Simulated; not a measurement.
# Co: a changed input and its effect

System: Co (Pm-3m, 1 atom in the cell).
Method of run 1: DFT, revPBE, plane waves (420 eV) with PAW, scalar-relativistic, spin-polarised.

The structure was built on a prototype by a generator; it need not be a known phase. Text and figures count atoms from 1; the logs count them from 0 in places.

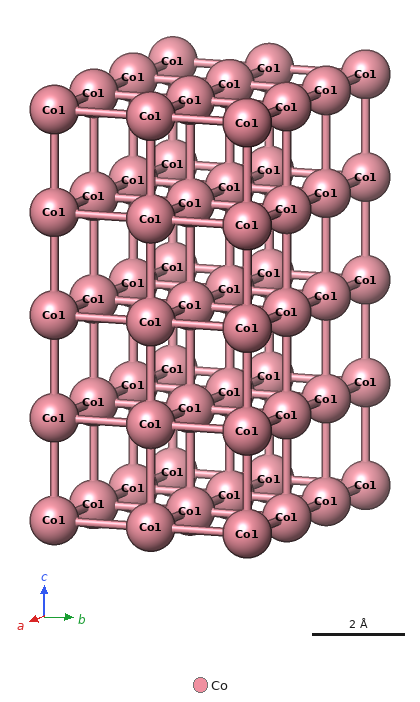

The structure as given in the input (ball-and-stick view of the cell of the calculation, repeated 3 × 2 × 4, seen slightly off an axis; atoms are numbered from 1 in the order of the input).

### Input file, run 1
```yaml
crystal:
  lattice:
    - [2.286848805, 0.0, 0.0]
    - [0.0, 2.286848805, 0.0]
    - [0.0, 0.0, 2.286848805]
  atoms:
    - { symbol: Co, position: [0.0, 0.0, 0.0], spin: 1.7 }
hamiltonian:
  xc: revpbe
  pseudopotentials:
    kind: paw
    paw:
      Co: "pseudopotentials/Co.paw"
basis:
  ecutwfc: 420
  fft_grid_basis: typed
kpoints:
  mp_grid: { grid: [14, 14, 14], shift: [0, 0, 0] }
magnetization:
  spin_polarized: true
scf:
  occupations: { method: fermi_dirac, width: 0.05 }
relax:
  max_steps: 60
  f_tol: 0.01
  cell: {}
output:
  write_density: true
  write_potential: true
  elf: true
  volumetric_format: npy
```

Hardware: 2 threads of Arm Neoverse V1, 24 GiB of memory available, shared host.

### Output, shortened to warnings, some set-up lines, iterations and results (run 1)
```
Basis set: ecut = 420 eV, 251 PW (Γ), exchange–correlation on 32×32×32 points (8 copies of the dense FFT grid, shifted against one another)
Symmetry: 48 space group operations
k-points: 120 of 2744
Initial density: superposition of atomic densities (chi_scale 0.1, normalization cell)
[...]
SCF iter   1: F=—  HF=-5128.078771 eV  |F-HF|=—  |Δ(HF+E_count)|=         —  Δρ=9.10e-2 (↑1.60e-2 ↓9.10e-2)  dr2=5.89e-1  dr2_m=2.25e-1  M=1.786 μB ∫|m|=1.812 μB  β_m=0.30  …
SCF iter   2: F=—  HF=-5128.010683 eV  |F-HF|=—  |Δ(HF+E_count)|=   6.81e-2  Δρ=3.87e-2 (↑3.20e-2 ↓3.87e-2)  dr2=1.13e-2  dr2_m=1.31e-1  M=1.774 μB ∫|m|=1.808 μB  β_m=0.39  …
SCF iter   3: F=—  HF=-5128.455432 eV  |F-HF|=—  |Δ(HF+E_count)|=         —  Δρ=4.10e-2 (↑4.10e-2 ↓3.11e-2)  dr2=1.47e-2  dr2_m=1.37e-1  M=1.862 μB ∫|m|=1.911 μB  β_m=0.39  …
SCF iter   4: F=—  HF=-5128.647049 eV  |F-HF|=—  |Δ(HF+E_count)|=   1.92e-1  Δρ=2.29e-2 (↑2.29e-2 ↓1.59e-2)  dr2=9.82e-3  dr2_m=3.81e-2  M=1.829 μB ∫|m|=1.887 μB  β_m=0.63  …
SCF iter   5: F=—  HF=-5128.824884 eV  |F-HF|=—  |Δ(HF+E_count)|=   1.78e-1  Δρ=3.90e-3 (↑3.90e-3 ↓1.71e-3)  dr2=2.20e-3  dr2_m=4.02e-4  M=1.808 μB ∫|m|=1.875 μB  β_m=0.81  …
[... 73 lines ...]
SCF iter   5: F=—  HF=-5128.885831 eV  |F-HF|=—  |Δ(HF+E_count)|=  3.98e-10  Δρ=2.69e-7 (↑1.53e-7 ↓2.69e-7)  dr2=2.27e-12  dr2_m=5.10e-12  M=1.894 μB ∫|m|=1.989 μB  β_m=0.87  …
SCF iter   6: F=—  HF=-5128.885831 eV  |F-HF|=—  |Δ(HF+E_count)|=  2.36e-11  Δρ=1.29e-7 (↑1.05e-7 ↓1.29e-7)  dr2=3.81e-12  dr2_m=6.83e-14  M=1.894 μB ∫|m|=1.989 μB  β_m=0.86  …
SCF iter   7: F=-5128.885831 eV  HF=-5128.885831 eV  |F-HF|=9.09e-13  |Δ(HF+E_count)|=  4.55e-12  Δρ=1.14e-7 (↑6.45e-8 ↓1.14e-7)  dr2=2.45e-12  dr2_m=9.34e-14  M=1.894 μB …
SCF 7 converged in 7 iterations: F = -5128.885831 eV  dr2 = 2.45e-12
relax step   7: F+E_penalty+E_count = -5128.88583087 eV  Δ(F+E_penalty+E_count) = -3.808e-5 eV  max|allowed force component| = 0.000e0 eV/Å  Δτ_max = 0.0000 Å  P = +0.013 GPa …
basis re-selected at this cell: Δ(F+E_penalty+E_count) = -3.808e-5 eV, ΔP = -0.006 GPa vs the last step (what re-selecting the basis moved, of the pressure what is left beyond the Pulay correction that the steps carried, after the strain that the cell walked since its last selection, with what the …
SCF converged after 7 iterations
Magnetization: 1.8936 μB (9.4468 up, 7.5532 down)
Absolute magnetization: 1.9886 μB (∫|ρ↑−ρ↓|, with the PAW one-centre terms)
Spin contamination: 0.0264 ħ² per cell (⟨S²⟩ above its minimum at these occupations)
Per-site moments (μB) at R_I (Å): [(1.9221347106189366, 0.9728855515961098)]
Free energy (F): -5128.885831 eV
Harris-Foulkes:  -5128.885831 eV  (|F-HF|=9.09e-13)
Internal energy: -5128.872459 eV  (E = F + TS)
E sigma→0 (E₀):  -5128.879145 eV
Entropy (-TS):   -0.013372 eV (-13.372 meV/atom)
Fermi energy:    15.189810 eV
--- Per-component energies (eV) ---
  E_band       = -306.155809
  E_kinetic    = 451.903136
  E_local      = -3192.628658  (includes V_loc(G=0)·N_el)
  E_nonlocal   = 457.460295
  E_hartree    = 1336.670836
  E_xc         = -157.673460
  E_vxc        = -203.104731  (∫ρ·V_xc dr)
  E_paw        = -1521.422615  (= ΣΔE_a)
  E_vpaw       = -493.127695  (= ΣTr[D̂ρ^β])
  E_aug_tail   = 0.000056  (compensation charges beyond the density's cutoff)
  E_ewald      = -2503.149096
  E_core_change = -0.032954  (= ΣΔE_core)
  E_smearing   = -0.013372  (= −TS)
  E_closure    = 0.000000  (closes the sum)
  Σ components = -5128.885831   (vs F -5128.885831, Δ=0.00e0)
--- Forces (eV/Å), atoms counted from 1 ---
  atom   1  Co     0.00000000    -0.00000000    -0.00000000
  max |Σ_I F_I| component: 5.75e-32 eV/Å
--- Stress (GPa, compression-positive) ---
        0.013296       0.000000      -0.000000
        0.000000       0.013296      -0.000000
       -0.000000      -0.000000       0.013296
  P = ⅓ Tr σ = 0.0133 GPa (0.133 kbar)
--- Relaxed structure (5 steps of the walk, 5 accepted, 2 SCFs on fresh bases) ---
  F+E_penalty+E_count = -5128.88583087 eV   max|allowed force component| = 0.000e0 eV/Å   (the final SCF, on the basis selected at the relaxed cell)
  cell:  # Å, volume = 13.1194 Å³
    - [2.358510428111781, -4.814824860968089e-34, 0.0]
    - [-2.246918268451775e-34, 2.358510428111781, -1.2839532962581572e-34]
[...]
```

The input of run 2 differs as follows (lines with − go, lines with + come):
```diff
-    - { symbol: Co, position: [0.0, 0.0, 0.0], spin: 1.7 }
+    - { symbol: Co, position: [0.0, 0.0, 0.0] }
-  spin_polarized: true
+  spin_polarized: false
-  occupations: { method: fermi_dirac, width: 0.05 }
+  occupations: { method: fermi_dirac, width: 0.1 }
```

How does run 2 compare with run 1?

With the same functional and potentials, run 2 lies 310.1 meV per atom higher (other lines of the input change too). The volume per atom goes from 13.12 to 12.17 Å³. The SCF takes 40 iterations over all geometry steps against 69. The two runs start from different initial densities, which also moves the count.

### Output, shortened to warnings, some set-up lines, iterations and results (run 2)
```
Basis set: ecut = 420 eV, 251 PW (Γ), exchange–correlation on 32×32×32 points (8 copies of the dense FFT grid, shifted against one another)
Symmetry: 48 space group operations
k-points: 120 of 2744
Initial density: superposition of atomic densities (neutral atoms: chi_scale 0, normalization atom), corrected by the library's trained network
[...]
SCF iter   1: F=—  HF=-5128.614978 eV  |F-HF|=—  |Δ(HF+E_count)|=         —  Δρ=3.44e-3  dr2=5.66e-4  ethr=1.77e-3  ⟨swp⟩=5.0  Hψ=7855  notcnv=0
SCF iter   2: F=—  HF=-5128.614997 eV  |F-HF|=—  |Δ(HF+E_count)|=   1.89e-5  Δρ=2.04e-3  dr2=2.66e-4  ethr=3.33e-6  ⟨swp⟩=2.3  Hψ=3290  notcnv=0
SCF iter   3: F=—  HF=-5128.614969 eV  |F-HF|=—  |Δ(HF+E_count)|=   2.85e-5  Δρ=3.44e-4  dr2=6.52e-6  ethr=1.57e-6  ⟨swp⟩=2.2  Hψ=1988  notcnv=0
SCF iter   4: F=—  HF=-5128.614927 eV  |F-HF|=—  |Δ(HF+E_count)|=   4.16e-5  Δρ=1.71e-4  dr2=1.89e-6  ethr=3.84e-8  ⟨swp⟩=2.0  Hψ=2580  notcnv=0
SCF iter   5: F=-5128.614927 eV  HF=-5128.614927 eV  |F-HF|=1.59e-8  |Δ(HF+E_count)|=   3.76e-7  Δρ=2.70e-5  dr2=2.63e-8  ethr=1.11e-8  ⟨swp⟩=2.2  Hψ=1941  notcnv=0
[... 42 lines ...]
SCF iter   8: F=-5128.616814 eV  HF=-5128.616814 eV  |F-HF|=0.00e0  |Δ(HF+E_count)|=    0.00e0  Δρ=2.74e-8  dr2=3.48e-14  ethr=1.00e-12  ⟨swp⟩=1.0  Hψ=1560  notcnv=0
SCF iter   9: F=-5128.616814 eV  HF=-5128.616814 eV  |F-HF|=9.09e-13  |Δ(HF+E_count)|=    0.00e0  Δρ=7.58e-9  dr2=2.25e-15  ethr=1.00e-12  ⟨swp⟩=1.0  Hψ=1560  notcnv=0
SCF iter  10: F=-5128.616814 eV  HF=-5128.616814 eV  |F-HF|=9.09e-13  |Δ(HF+E_count)|=  9.09e-13  Δρ=3.17e-9  dr2=5.90e-16  ethr=1.00e-12  ⟨swp⟩=2.0  Hψ=4491  notcnv=0
SCF 6 converged in 10 iterations: F = -5128.616814 eV  dr2 = 5.90e-16
relax step   6: F+E_penalty+E_count = -5128.61681418 eV  Δ(F+E_penalty+E_count) = +1.819e-12 eV  max|allowed force component| = 0.000e0 eV/Å  Δτ_max = 0.0000 Å  P = +0.002 …
basis re-selected at this cell: Δ(F+E_penalty+E_count) = +1.819e-12 eV, ΔP = +0.001 GPa vs the last step (what re-selecting the basis moved, of the pressure what is left beyond the Pulay correction that the steps carried, after the strain that the cell walked since its last selection, with what the …
SCF converged after 10 iterations
Free energy (F): -5128.616814 eV
Harris-Foulkes:  -5128.616814 eV  (|F-HF|=9.09e-13)
Internal energy: -5128.521337 eV  (E = F + TS)
E sigma→0 (E₀):  -5128.569076 eV
Entropy (-TS):   -0.095477 eV (-95.477 meV/atom)
Fermi energy:    16.274644 eV
--- Per-component energies (eV) ---
  E_band       = -280.806390
  E_kinetic    = 454.900419
  E_local      = -3092.585799  (includes V_loc(G=0)·N_el)
  E_nonlocal   = 457.057843
  E_hartree    = 1298.866374
  E_xc         = -158.355821
  E_vxc        = -204.070596  (∫ρ·V_xc dr)
  E_paw        = -1521.404991  (= ΣΔE_a)
  E_vpaw       = -493.841072  (= ΣTr[D̂ρ^β])
  E_aug_tail   = 0.000067  (compensation charges beyond the density's cutoff)
  E_ewald      = -2566.966475
  E_core_change = -0.032954  (= ΣΔE_core)
  E_smearing   = -0.095477  (= −TS)
  E_closure    = 0.000000  (closes the sum)
  Σ components = -5128.616814   (vs F -5128.616814, Δ=0.00e0)
--- Forces (eV/Å), atoms counted from 1 ---
  atom   1  Co    -0.00000000    -0.00000000     0.00000000
  max |Σ_I F_I| component: 1.25e-30 eV/Å
--- Stress (GPa, compression-positive) ---
        0.001631      -0.000000       0.000000
       -0.000000       0.001631      -0.000000
        0.000000      -0.000000       0.001631
  P = ⅓ Tr σ = 0.0016 GPa (0.016 kbar)
--- Relaxed structure (4 steps of the walk, 4 accepted, 2 SCFs on fresh bases) ---
  F+E_penalty+E_count = -5128.61681418 eV   max|allowed force component| = 0.000e0 eV/Å   (the final SCF, on the basis selected at the relaxed cell)
  cell:  # Å, volume = 12.1650 Å³
    - [2.299875476682226, -1.0111132208032988e-33, -4.012354050806741e-35]
    - [-1.0111132208032988e-33, 2.299875476682226, 8.024708101613482e-36]
    - [-4.012354050806741e-35, 8.024708101613482e-36, 2.299875476682226]
  atoms:
    - { symbol: Co, position: [0.0, 0.0, 0.0] }
```

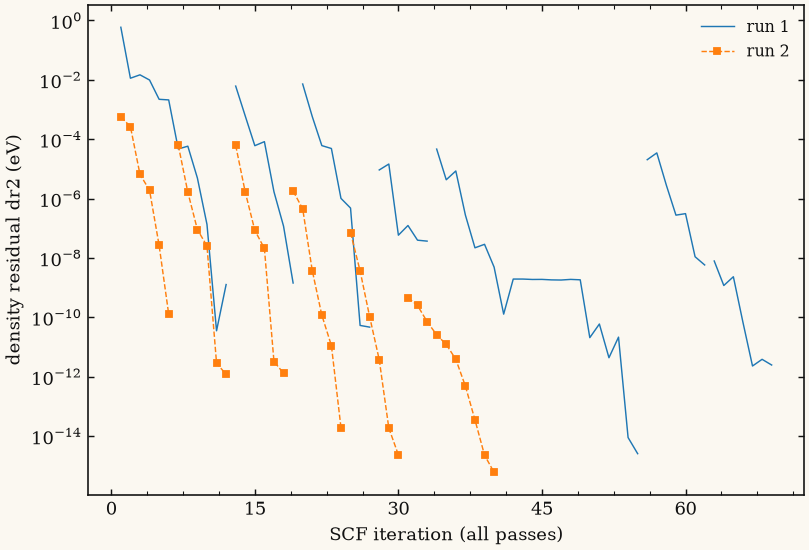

Convergence of the two runs: density residual dr2 against the SCF iteration. A break in a curve parts two SCF passes. Run 1 takes 69 iterations in all, and run 2 takes 40.

### The two runs side by side

| quantity | run 1 | run 2 |
| --- | --- | --- |
| outcome | converged | converged |
| free energy per atom (eV) | −5128.8858 | −5128.6168 |
| energy per atom, smearing taken to zero (eV) | −5128.8791 | −5128.5691 |
| net moment of the cell (μB) | 1.89 | – |
| absolute moment of the cell (μB) | 1.99 | – |
| pressure (GPa) | 0.01 | 0.00 |
| volume per atom (Å³) | 13.12 | 12.17 |
| largest force (eV/Å) | 0.000 | 0.000 |
| SCF iterations | 69 | 40 |
| irreducible k-points | 120 | 120 |

For run 2: The run has no spin polarisation, so a magnetic state may lie lower.

Run times: of two timed runs behind this (revPBE relaxation), the shorter needed 6.4 s of wall time and the longer 14 s, on 2 threads of Arm Neoverse N1 or Arm Neoverse V1. The machines were shared with other jobs. The program was a development build.
